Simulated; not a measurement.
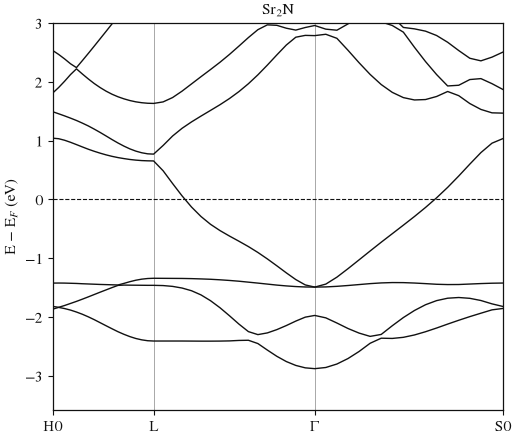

Band structure of Sr₂N, space group R-3m, 3 atoms in the cell. Method: DFT with PBE, PAW plane waves, no spin polarisation, 10×11×5 k mesh. Energies are counted from the Fermi level.

A metal: 1 band crosses the Fermi level along this path. Bands cross the Fermi level on L–Γ and Γ–S0, and not on H0–L. At Γ the nearest levels lie 1.49 eV below and 2.79 eV above the Fermi level.

The structure was built from a prototype or by substitution, so it need not be a known phase. The electron count is odd and the run has no spin polarisation, so a magnetic state may lie lower.

Cost: the run behind this (3 atoms in its input) needed 41 s of wall time on one thread (processor not recorded). The program was a development build.
